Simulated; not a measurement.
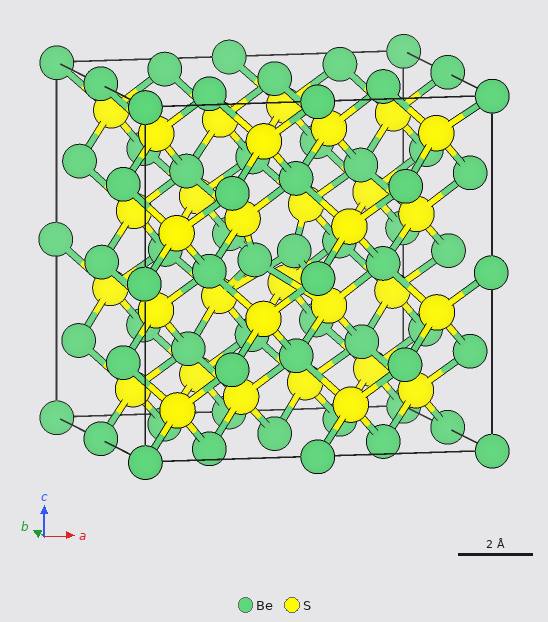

Figure 1. The starting structure (ball-and-stick view of the cell of the calculation, seen slightly off an axis).

## Be33S32: geometry relaxation (part 1 of 2)

The run: geometry relaxation of Be33S32 (defect cell, 65 atoms in the cell). Method and program: DFT, PBEsol, PAW, plane waves.

### Log
```
Pseudopotentials: kind: paw
Functional definition: PBEsol
  exchange = pbesol_x
  correlation = pbesol_c
Crystal: 65 atoms, lattice volume = 905.914 Å³
Basis set: ecut = 420 eV, 17773 PW (Γ), exchange–correlation on 144×144×144 points (8 copies of the dense FFT grid, shifted against one another)
Bands: 194, of which v1, the nominal top of the filled ones, is band 129 counted from 1 (128 counted from 0)
Symmetry: 1 space group operations
k-points: 1
Non-local potential: Be, projectors of the file, l = 0: 2, l = 1: 2, l = 2: 1
Non-local potential: S, projectors of the file, l = 0: 2, l = 1: 2, l = 2: 2
PAW form: soft (Blöchl's): semilocal exchange-correlation on the pseudo side does not see the compensation charge
PAW frozen core: Be, regenerated for the run's functional, and the local potential with it (the file was generated under x = pbe(κ = 0.804, μ = 0.2195149727645171), c = pbe(β = 0.06672455060314922))
PAW frozen core: S, regenerated for the run's functional, and the local potential with it (the file was generated under x = pbe(κ = 0.804, μ = 0.2195149727645171), c = pbe(β = 0.06672455060314922))
PAW one-centre angular grid: Be, 110 points (default); XC on 64 Gauss nodes
PAW one-centre angular grid: S, 110 points (default); XC on 64 Gauss nodes
Initial density: superposition of atomic densities (neutral atoms: chi_scale 0, normalization atom), corrected by the library's trained network
Initial wavefunctions: pseudopotential atomic-orbital guess
Functional: x = pbesol(κ = 0.804, μ = 0.12345679012345678), c = pbesol(β = 0.046)
SCF iter   1: F=—  HF=-31352.431485 eV  |F-HF|=—  |Δ(HF+E_count)|=         —  Δρ=1.01e-2  dr2=2.71e0  ethr=1.77e-3  ⟨swp⟩=9.0  Hψ=1182  notcnv=0  defer=42
preconditioner: auto → Resta (q_TF=auto, 2.213 Å⁻¹)  ε∞=4.2  [insulator: Δε(μ)=0.209 eV  Ē_g=10.998 eV  σ=0.010 eV  W_gap=1.00  n_scr=170 (ndim 8)  ℏωp=19.8 eV  f_vac=0.000  D(μ)=0.01/eV (n_scr^D=0)  ε∞_Penn≈4.2]
SCF iter   2: F=—  HF=-31352.031123 eV  |F-HF|=—  |Δ(HF+E_count)|=   4.00e-1  Δρ=7.10e-3  dr2=1.27e0  ethr=1.05e-3  ⟨swp⟩=3.0  Hψ=235  notcnv=0  defer=59
SCF iter   3: F=—  HF=-31351.979118 eV  |F-HF|=—  |Δ(HF+E_count)|=   5.20e-2  Δρ=4.47e-3  dr2=5.32e-1  ethr=4.93e-4  ⟨swp⟩=3.0  Hψ=141  notcnv=0  defer=60
SCF iter   4: F=—  HF=-31351.935698 eV  |F-HF|=—  |Δ(HF+E_count)|=   4.34e-2  Δρ=2.62e-3  dr2=1.42e-1  ethr=2.06e-4  ⟨swp⟩=2.0  Hψ=140  notcnv=0  defer=60
SCF iter   5: F=—  HF=-31351.924723 eV  |F-HF|=—  |Δ(HF+E_count)|=   1.10e-2  Δρ=1.06e-3  dr2=1.99e-2  ethr=5.48e-5  ⟨swp⟩=3.0  Hψ=141  notcnv=0  defer=60
SCF iter   6: F=—  HF=-31351.925064 eV  |F-HF|=—  |Δ(HF+E_count)|=   3.41e-4  Δρ=4.57e-4  dr2=2.45e-3  ethr=7.72e-6  ⟨swp⟩=3.0  Hψ=354  notcnv=0  defer=60
SCF iter   7: F=—  HF=-31351.925208 eV  |F-HF|=—  |Δ(HF+E_count)|=   1.44e-4  Δρ=1.57e-4  dr2=4.41e-4  ethr=9.50e-7  ⟨swp⟩=3.0  Hψ=265  notcnv=0  defer=60
SCF iter   8: F=—  HF=-31351.925251 eV  |F-HF|=—  |Δ(HF+E_count)|=   4.31e-5  Δρ=5.55e-5  dr2=5.05e-5  ethr=1.71e-7  ⟨swp⟩=3.0  Hψ=233  notcnv=0  defer=60
SCF iter   9: F=-31351.925252 eV  HF=-31351.925256 eV  |F-HF|=3.99e-6  |Δ(HF+E_count)|=   4.97e-6  Δρ=1.85e-5  dr2=7.16e-6  ethr=8.72e-9  ⟨swp⟩=18.0  Hψ=1214  notcnv=0
SCF 1 converged in 9 iterations: F = -31351.925252 eV  dr2 = 7.16e-6
  greatest PAW one-centre occupation: 0.887 electrons in one spin orbital (limit 2), on the S atom at site 42 (counted from 0), in its partial waves of l = 0
relax step   1: F+E_penalty+E_count = -31351.92525200 eV  Δ(F+E_penalty+E_count) = +0.000e0 eV  max|allowed force component| = 2.507e1 eV/Å  Δτ_max = 0.0000 Å  (9 SCF iters, dr2 threshold 2.25e-5 eV, accepted)
Initial density: handed on by an earlier stage of this run
Initial wavefunctions: those handed on with the density
iter 1 solved again at ethr=2.96e-4 eV; its pass at ethr=3.10e-3 eV (dr2=7.63e-1 eV) is discarded
SCF iter   1: F=—  HF=-31359.216886 eV  |F-HF|=—  |Δ(HF+E_count)|=         —  Δρ=8.25e-3  dr2=7.70e-1  ethr=2.96e-4  ⟨swp⟩=1.0  Hψ=844  notcnv=0  defer=57
preconditioner: auto → Resta (q_TF=auto, 2.213 Å⁻¹)  ε∞=4.2  [insulator: Δε(μ)=0.129 eV  Ē_g=11.047 eV  σ=0.010 eV  W_gap=1.00  n_scr=170 (ndim 8)  ℏωp=19.8 eV  f_vac=0.000  D(μ)=0.62/eV (n_scr^D=0)  ε∞_Penn≈4.2]
SCF iter   2: F=—  HF=-31359.039129 eV  |F-HF|=—  |Δ(HF+E_count)|=   1.78e-1  Δρ=3.83e-3  dr2=1.69e-1  ethr=2.96e-4  ⟨swp⟩=3.0  Hψ=274  notcnv=0  defer=57
SCF iter   3: F=—  HF=-31359.018764 eV  |F-HF|=—  |Δ(HF+E_count)|=   2.04e-2  Δρ=2.28e-3  dr2=1.42e-1  ethr=6.56e-5  ⟨swp⟩=3.0  Hψ=244  notcnv=0  defer=57
SCF iter   4: F=—  HF=-31359.010372 eV  |F-HF|=—  |Δ(HF+E_count)|=   8.39e-3  Δρ=1.41e-3  dr2=6.73e-2  ethr=5.50e-5  ⟨swp⟩=3.0  Hψ=147  notcnv=0  defer=57
SCF iter   5: F=—  HF=-31359.006431 eV  |F-HF|=—  |Δ(HF+E_count)|=   3.94e-3  Δρ=3.46e-4  dr2=1.01e-3  ethr=2.61e-5  ⟨swp⟩=1.0  Hψ=194  notcnv=0  defer=57
SCF iter   6: F=—  HF=-31359.006385 eV  |F-HF|=—  |Δ(HF+E_count)|=   4.67e-5  Δρ=1.35e-4  dr2=4.21e-4  ethr=3.91e-7  ⟨swp⟩=2.0  Hψ=231  notcnv=0  defer=57
SCF iter   7: F=-31359.006360 eV  HF=-31359.006371 eV  |F-HF|=1.11e-5  |Δ(HF+E_count)|=   1.39e-5  Δρ=3.26e-5  dr2=2.34e-5  ethr=3.88e-8  ⟨swp⟩=12.0  Hψ=1000  notcnv=0
SCF 2 converged in 7 iterations: F = -31359.006360 eV  dr2 = 2.34e-5
relax step   2: F+E_penalty+E_count = -31359.00635953 eV  Δ(F+E_penalty+E_count) = -7.081e0 eV  max|allowed force component| = 1.188e1 eV/Å  Δτ_max = 0.1609 Å  (7 SCF iters, dr2 threshold 1.00e-4 eV, accepted)
preconditioner: auto → Resta (q_TF=auto, 2.213 Å⁻¹)  ε∞=4.2  [insulator: Δε(μ)=0.256 eV  Ē_g=11.058 eV  σ=0.010 eV  W_gap=1.00  n_scr=170 (ndim 8)  ℏωp=19.8 eV  f_vac=0.000  D(μ)=0.00/eV (n_scr^D=0)  ε∞_Penn≈4.2]
relax step   3: F+E_penalty+E_count = -31362.57880664 eV  Δ(F+E_penalty+E_count) = -3.572e0 eV  max|allowed force component| = 4.001e0 eV/Å  Δτ_max = 0.1764 Å  (6 SCF iters, dr2 threshold 1.00e-4 eV, accepted)
preconditioner: auto → Resta (q_TF=auto, 2.213 Å⁻¹)  ε∞=4.2  [insulator: Δε(μ)=0.277 eV  Ē_g=11.060 eV  σ=0.010 eV  W_gap=1.00  n_scr=170 (ndim 8)  ℏωp=19.8 eV  f_vac=0.000  D(μ)=0.00/eV (n_scr^D=0)  ε∞_Penn≈4.2]
relax step   4: F+E_penalty+E_count = -31363.48447678 eV  Δ(F+E_penalty+E_count) = -9.057e-1 eV  max|allowed force component| = 1.110e0 eV/Å  Δτ_max = 0.2000 Å  (6 SCF iters, dr2 threshold 1.00e-4 eV, accepted)
preconditioner: auto → Resta (q_TF=auto, 2.213 Å⁻¹)  ε∞=4.2  [insulator: Δε(μ)=0.726 eV  Ē_g=11.061 eV  σ=0.010 eV  W_gap=1.00  n_scr=170 (ndim 8)  ℏωp=19.8 eV  f_vac=0.000  D(μ)=0.00/eV (n_scr^D=0)  ε∞_Penn≈4.2]
relax step   5: F+E_penalty+E_count = -31363.59385171 eV  Δ(F+E_penalty+E_count) = -1.094e-1 eV  max|allowed force component| = 5.234e-1 eV/Å  Δτ_max = 0.2000 Å  (6 SCF iters, dr2 threshold 9.48e-5 eV, accepted)
preconditioner: auto → Resta (q_TF=auto, 2.213 Å⁻¹)  ε∞=4.2  [insulator: Δε(μ)=0.343 eV  Ē_g=11.058 eV  σ=0.010 eV  W_gap=1.00  n_scr=170 (ndim 8)  ℏωp=19.8 eV  f_vac=0.000  D(μ)=0.00/eV (n_scr^D=0)  ε∞_Penn≈4.2]
relax step   6: F+E_penalty+E_count = -31363.62867739 eV  Δ(F+E_penalty+E_count) = -3.483e-2 eV  max|allowed force component| = 2.881e-1 eV/Å  Δτ_max = 0.0709 Å  (5 SCF iters, dr2 threshold 2.11e-5 eV, accepted)
preconditioner: auto → Resta (q_TF=auto, 2.213 Å⁻¹)  ε∞=4.2  [insulator: Δε(μ)=0.443 eV  Ē_g=11.058 eV  σ=0.010 eV  W_gap=1.00  n_scr=170 (ndim 8)  ℏωp=19.8 eV  f_vac=0.000  D(μ)=0.00/eV (n_scr^D=0)  ε∞_Penn≈4.2]
relax step   7: F+E_penalty+E_count = -31363.65616745 eV  Δ(F+E_penalty+E_count) = -2.749e-2 eV  max|allowed force component| = 2.785e-1 eV/Å  Δτ_max = 0.0386 Å  (5 SCF iters, dr2 threshold 1.85e-5 eV, accepted)
preconditioner: auto → Resta (q_TF=auto, 2.213 Å⁻¹)  ε∞=4.2  [insulator: Δε(μ)=0.977 eV  Ē_g=11.055 eV  σ=0.010 eV  W_gap=1.00  n_scr=170 (ndim 8)  ℏωp=19.8 eV  f_vac=0.000  D(μ)=0.00/eV (n_scr^D=0)  ε∞_Penn≈4.2]
relax step   8: F+E_penalty+E_count = -31363.69613406 eV  Δ(F+E_penalty+E_count) = -3.997e-2 eV  max|allowed force component| = 2.644e-1 eV/Å  Δτ_max = 0.1389 Å  (5 SCF iters, dr2 threshold 2.35e-5 eV, accepted)
preconditioner: auto → Resta (q_TF=auto, 2.213 Å⁻¹)  ε∞=4.2  [insulator: Δε(μ)=1.145 eV  Ē_g=11.049 eV  σ=0.010 eV  W_gap=1.00  n_scr=170 (ndim 8)  ℏωp=19.8 eV  f_vac=0.000  D(μ)=0.00/eV (n_scr^D=0)  ε∞_Penn≈4.2]
relax step   9: F+E_penalty+E_count = -31363.70753513 eV  Δ(F+E_penalty+E_count) = -1.140e-2 eV  max|allowed force component| = 4.085e-1 eV/Å  Δτ_max = 0.0925 Å  (5 SCF iters, dr2 threshold 6.30e-5 eV, accepted)
preconditioner: auto → Resta (q_TF=auto, 2.213 Å⁻¹)  ε∞=4.2  [insulator: Δε(μ)=0.949 eV  Ē_g=11.052 eV  σ=0.010 eV  W_gap=1.00  n_scr=170 (ndim 8)  ℏωp=19.8 eV  f_vac=0.000  D(μ)=0.00/eV (n_scr^D=0)  ε∞_Penn≈4.2]
relax step  10: F+E_penalty+E_count = -31363.71139681 eV  Δ(F+E_penalty+E_count) = -3.862e-3 eV  max|allowed force component| = 5.173e-1 eV/Å  Δτ_max = 0.2000 Å  (4 SCF iters, dr2 threshold 1.00e-4 eV, accepted)
preconditioner: auto → Resta (q_TF=auto, 2.213 Å⁻¹)  ε∞=4.2  [insulator: Δε(μ)=2.069 eV  Ē_g=11.046 eV  σ=0.010 eV  W_gap=1.00  n_scr=170 (ndim 8)  ℏωp=19.8 eV  f_vac=0.000  D(μ)=0.00/eV (n_scr^D=0)  ε∞_Penn≈4.2]
relax step  11: F+E_penalty+E_count = -31363.65996119 eV  Δ(F+E_penalty+E_count) = +5.144e-2 eV  max|allowed force component| = 3.404e-1 eV/Å  Δτ_max = 0.1859 Å  (5 SCF iters, dr2 threshold 1.00e-4 eV, rejected (line search))
preconditioner: auto → Resta (q_TF=auto, 2.213 Å⁻¹)  ε∞=4.2  [insulator: Δε(μ)=1.050 eV  Ē_g=11.050 eV  σ=0.010 eV  W_gap=1.00  n_scr=170 (ndim 8)  ℏωp=19.8 eV  f_vac=0.000  D(μ)=0.00/eV (n_scr^D=0)  ε∞_Penn≈4.2]
relax step  12: F+E_penalty+E_count = -31363.76207612 eV  Δ(F+E_penalty+E_count) = -5.068e-2 eV  max|allowed force component| = 1.254e-1 eV/Å  Δτ_max = 0.0829 Å  (7 SCF iters, accepted)
preconditioner: auto → Resta (q_TF=auto, 2.213 Å⁻¹)  ε∞=4.2  [insulator: Δε(μ)=1.308 eV  Ē_g=11.050 eV  σ=0.010 eV  W_gap=1.00  n_scr=170 (ndim 8)  ℏωp=19.8 eV  f_vac=0.000  D(μ)=0.00/eV (n_scr^D=0)  ε∞_Penn≈4.2]
relax step  13: F+E_penalty+E_count = -31363.77873254 eV  Δ(F+E_penalty+E_count) = -1.666e-2 eV  max|allowed force component| = 1.267e-1 eV/Å  Δτ_max = 0.1000 Å  (5 SCF iters, dr2 threshold 9.83e-7 eV, accepted)
preconditioner: auto → Resta (q_TF=auto, 2.213 Å⁻¹)  ε∞=4.2  [insulator: Δε(μ)=1.351 eV  Ē_g=11.047 eV  σ=0.010 eV  W_gap=1.00  n_scr=170 (ndim 8)  ℏωp=19.8 eV  f_vac=0.000  D(μ)=0.00/eV (n_scr^D=0)  ε∞_Penn≈4.2]
relax step  14: F+E_penalty+E_count = -31363.80620413 eV  Δ(F+E_penalty+E_count) = -2.747e-2 eV  max|allowed force component| = 1.239e-1 eV/Å  Δτ_max = 0.1431 Å  (6 SCF iters, dr2 threshold 1.00e-6 eV, accepted)
preconditioner: auto → Resta (q_TF=auto, 2.213 Å⁻¹)  ε∞=4.2  [insulator: Δε(μ)=1.210 eV  Ē_g=11.047 eV  σ=0.010 eV  W_gap=1.00  n_scr=170 (ndim 8)  ℏωp=19.8 eV  f_vac=0.000  D(μ)=0.00/eV (n_scr^D=0)  ε∞_Penn≈4.2]
relax step  15: F+E_penalty+E_count = -31363.82295539 eV  Δ(F+E_penalty+E_count) = -1.675e-2 eV  max|allowed force component| = 2.551e-1 eV/Å  Δτ_max = 0.1957 Å  (5 SCF iters, dr2 threshold 1.47e-5 eV, accepted)
preconditioner: auto → Resta (q_TF=auto, 2.213 Å⁻¹)  ε∞=4.2  [insulator: Δε(μ)=1.160 eV  Ē_g=11.051 eV  σ=0.010 eV  W_gap=1.00  n_scr=170 (ndim 8)  ℏωp=19.8 eV  f_vac=0.000  D(μ)=0.00/eV (n_scr^D=0)  ε∞_Penn≈4.2]
relax step  16: F+E_penalty+E_count = -31363.85148380 eV  Δ(F+E_penalty+E_count) = -2.853e-2 eV  max|allowed force component| = 8.579e-2 eV/Å  Δτ_max = 0.0591 Å  (4 SCF iters, dr2 threshold 6.22e-5 eV, accepted)
preconditioner: auto → Resta (q_TF=auto, 2.213 Å⁻¹)  ε∞=4.2  [insulator: Δε(μ)=1.048 eV  Ē_g=11.053 eV  σ=0.010 eV  W_gap=1.00  n_scr=170 (ndim 8)  ℏωp=19.8 eV  f_vac=0.000  D(μ)=0.00/eV (n_scr^D=0)  ε∞_Penn≈4.2]
relax step  17: F+E_penalty+E_count = -31363.86362095 eV  Δ(F+E_penalty+E_count) = -1.214e-2 eV  max|allowed force component| = 7.845e-2 eV/Å  Δτ_max = 0.0609 Å  (6 SCF iters, accepted)
SCF iter   1: F=—  HF=-31363.872922 eV  |F-HF|=—  |Δ(HF+E_count)|=         —  Δρ=1.39e-3  dr2=2.65e-2  ethr=9.46e-5  ⟨swp⟩=4.0  Hψ=375  notcnv=0  defer=59
preconditioner: auto → Resta (q_TF=auto, 2.213 Å⁻¹)  ε∞=4.2  [insulator: Δε(μ)=1.022 eV  Ē_g=11.053 eV  σ=0.010 eV  W_gap=1.00  n_scr=170 (ndim 8)  ℏωp=19.8 eV  f_vac=0.000  D(μ)=0.00/eV (n_scr^D=0)  ε∞_Penn≈4.2]
SCF iter   2: F=—  HF=-31363.866898 eV  |F-HF|=—  |Δ(HF+E_count)|=   6.02e-3  Δρ=6.65e-4  dr2=4.64e-3  ethr=1.03e-5  ⟨swp⟩=2.0  Hψ=231  notcnv=0  defer=59
SCF iter   3: F=—  HF=-31363.865597 eV  |F-HF|=—  |Δ(HF+E_count)|=   1.30e-3  Δρ=1.05e-4  dr2=1.00e-4  ethr=1.80e-6  ⟨swp⟩=2.0  Hψ=238  notcnv=0  defer=59
SCF iter   4: F=—  HF=-31363.865585 eV  |F-HF|=—  |Δ(HF+E_count)|=   1.19e-5  Δρ=2.36e-5  dr2=5.39e-6  ethr=3.88e-8  ⟨swp⟩=2.0  Hψ=257  notcnv=0  defer=59
SCF iter   5: F=—  HF=-31363.865720 eV  |F-HF|=—  |Δ(HF+E_count)|=   1.34e-4  Δρ=5.10e-6  dr2=3.27e-7  ethr=2.09e-9  ⟨swp⟩=2.0  Hψ=232  notcnv=0  defer=59
SCF iter   6: F=-31363.865720 eV  HF=-31363.865720 eV  |F-HF|=2.68e-8  |Δ(HF+E_count)|=   5.19e-8  Δρ=1.32e-6  dr2=4.42e-8  ethr=3.88e-11  ⟨swp⟩=12.0  Hψ=1012  notcnv=0
SCF 18 converged in 6 iterations: F = -31363.865720 eV  dr2 = 4.42e-8
  greatest PAW one-centre occupation: 0.849 electrons in one spin orbital (limit 2), on the S atom at site 42 (counted from 0), in its partial waves of l = 0
relax step  18: F+E_penalty+E_count = -31363.86571968 eV  Δ(F+E_penalty+E_count) = -2.099e-3 eV  max|allowed force component| = 6.063e-2 eV/Å  Δτ_max = 0.0452 Å  (6 SCF iters, accepted)
SCF iter   1: F=—  HF=-31363.867878 eV  |F-HF|=—  |Δ(HF+E_count)|=         —  Δρ=3.96e-4  dr2=1.80e-3  ethr=1.14e-5  ⟨swp⟩=3.0  Hψ=374  notcnv=0  defer=59
preconditioner: auto → Resta (q_TF=auto, 2.213 Å⁻¹)  ε∞=4.2  [insulator: Δε(μ)=1.074 eV  Ē_g=11.050 eV  σ=0.010 eV  W_gap=1.00  n_scr=170 (ndim 8)  ℏωp=19.8 eV  f_vac=0.000  D(μ)=0.00/eV (n_scr^D=0)  ε∞_Penn≈4.2]
SCF iter   2: F=—  HF=-31363.867659 eV  |F-HF|=—  |Δ(HF+E_count)|=   2.19e-4  Δρ=2.00e-4  dr2=3.15e-4  ethr=6.97e-7  ⟨swp⟩=2.0  Hψ=225  notcnv=0  defer=59
SCF iter   3: F=—  HF=-31363.867587 eV  |F-HF|=—  |Δ(HF+E_count)|=   7.26e-5  Δρ=3.91e-5  dr2=1.23e-5  ethr=1.22e-7  ⟨swp⟩=2.0  Hψ=232  notcnv=0  defer=59
SCF iter   4: F=-31363.867585 eV  HF=-31363.867585 eV  |F-HF|=1.33e-7  |Δ(HF+E_count)|=   1.67e-6  Δρ=7.00e-6  dr2=5.77e-7  ethr=8.51e-10  ⟨swp⟩=11.0  Hψ=962  notcnv=0
SCF 19 converged in 4 iterations: F = -31363.867585 eV  dr2 = 5.77e-7
relax step  19: F+E_penalty+E_count = -31363.86758474 eV  Δ(F+E_penalty+E_count) = -1.865e-3 eV  max|allowed force component| = 2.108e-2 eV/Å  Δτ_max = 0.0126 Å  (4 SCF iters, dr2 threshold 2.20e-6 eV, accepted)
iter 1 solved again at ethr=2.19e-10 eV; its pass at ethr=3.10e-3 eV (dr2=5.66e-7 eV) is discarded
SCF iter   1: F=—  HF=-31363.867752 eV  |F-HF|=—  |Δ(HF+E_count)|=         —  Δρ=7.04e-6  dr2=5.65e-7  ethr=2.19e-10  ⟨swp⟩=1.0  Hψ=456  notcnv=0
preconditioner: auto → Resta (q_TF=auto, 2.213 Å⁻¹)  ε∞=4.2  [insulator: Δε(μ)=1.064 eV  Ē_g=11.050 eV  σ=0.010 eV  W_gap=1.00  n_scr=170 (ndim 8)  ℏωp=19.8 eV  f_vac=0.000  D(μ)=0.00/eV (n_scr^D=0)  ε∞_Penn≈4.2]
SCF iter   2: F=—  HF=-31363.867585 eV  |F-HF|=—  |Δ(HF+E_count)|=   1.67e-4  Δρ=4.25e-6  dr2=1.89e-7  ethr=2.19e-10  ⟨swp⟩=3.0  Hψ=233  notcnv=0
SCF iter   3: F=-31363.867585 eV  HF=-31363.867585 eV  |F-HF|=3.14e-9  |Δ(HF+E_count)|=   2.01e-8  Δρ=9.33e-7  dr2=1.25e-8  ethr=3.88e-11  ⟨swp⟩=4.0  Hψ=457  notcnv=0
SCF 20 converged in 3 iterations: F = -31363.867585 eV  dr2 = 1.25e-8
relax step  20: F+E_penalty+E_count = -31363.86758489 eV  Δ(F+E_penalty+E_count) = -1.488e-7 eV  max|allowed force component| = 2.108e-2 eV/Å  Δτ_max = 0.0000 Å  (3 SCF iters, accepted)
```

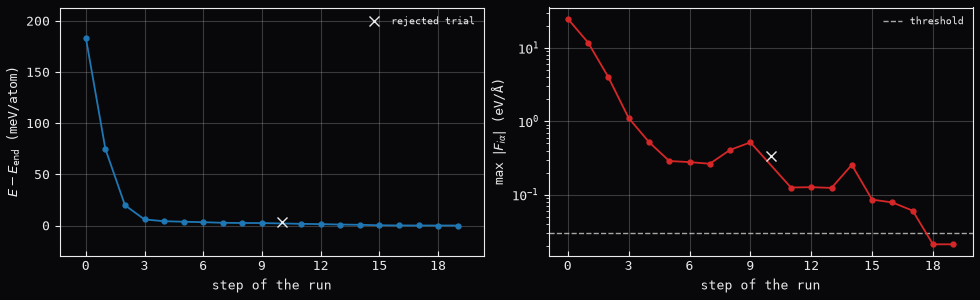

Figure 2. Progress of the relaxation, step by step (the first geometry is step 0 here and step 1 in the log).

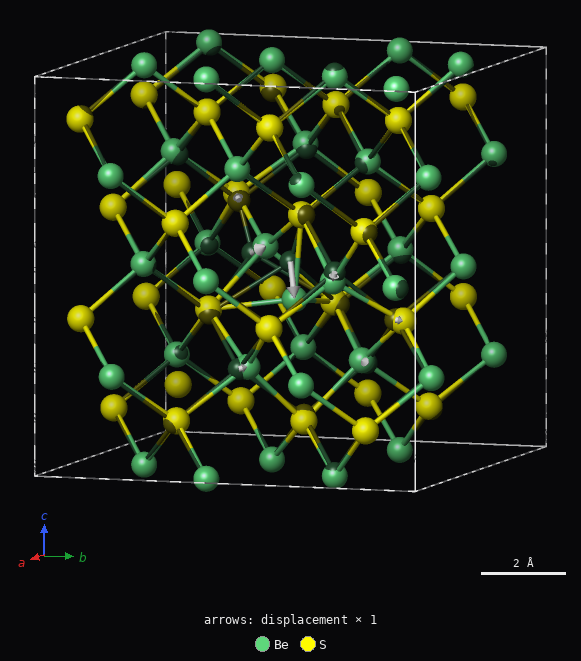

Figure 3. Start (faint) and end (solid) with the displacements as white arrows, at true length (ball-and-stick view of the cell of the calculation (origin shifted), seen slightly off an axis). The largest move is that of Be33, 0.91 Å. Largest moves by element: Be 0.91 Å, S 0.25 Å. The cell stays as it was. Distances before and after: Be8–S41 3.023 → 2.197 Å, Be33–S41 1.377 → 2.118 Å, Be8–S43 1.382 → 1.938 Å, Be33–S52 2.370 → 2.131 Å. New near contacts form: Be8–S41 (3.02 → 2.20 Å). Among the angles that change: S41–Be33–S62 134.1° → 103.9°, Be23–S62–Be33 88.1° → 61.4°, S41–Be33–S52 130.1° → 103.9°. Over 19 geometry steps the energy falls by 184 meV per atom. Largest force component: 25 eV/Å at the start, 0.021 eV/Å at the end. The line search rejected the trial step at point 10 (counted from 0) and went back. (Atoms are counted from 1 in the order of the input.)

```
SCF converged after 3 iterations
Free energy (F): -31363.867585 eV
Harris-Foulkes:  -31363.867585 eV  (|F-HF|=3.14e-9)
Internal energy: -31363.867585 eV  (E = F + TS)
E sigma→0 (E₀):  -31363.867585 eV
Fermi energy:    8.442145 eV
--- Per-component energies (eV) ---
  E_band       = 72.002979
  E_kinetic    = 4129.917153
  E_local      = -3635.093348  (includes V_loc(G=0)·N_el)
  E_nonlocal   = 1059.875442
  E_hartree    = 1114.173159
  E_xc         = -3739.450420
  E_vxc        = -3505.013610  (∫ρ·V_xc dr)
  E_paw        = -20584.899896  (= ΣΔE_a)
  E_vpaw       = -206.027375  (= ΣTr[D̂ρ^β])
  E_aug_tail   = 0.000040  (compensation charges beyond the density's cutoff)
  E_ewald      = -9710.686625
  E_core_change = 2.296912  (= ΣΔE_core)
  E_smearing   = -0.000000  (= −TS)
  E_closure    = 0.000000  (closes the sum)
  Σ components = -31363.867585   (vs F -31363.867585, Δ=0.00e0)
```

The run behind this (65 atoms in its input, 3 SCF iterations) needed 2.9 min of wall time on 8 threads of AMD EPYC 7R43. Command: `dft run in.yaml --threads 8 --pin off --max-ram 13300MiB --runs-dir r --events-out ev --progress --plain`. The host was shared, and the program was a development build.
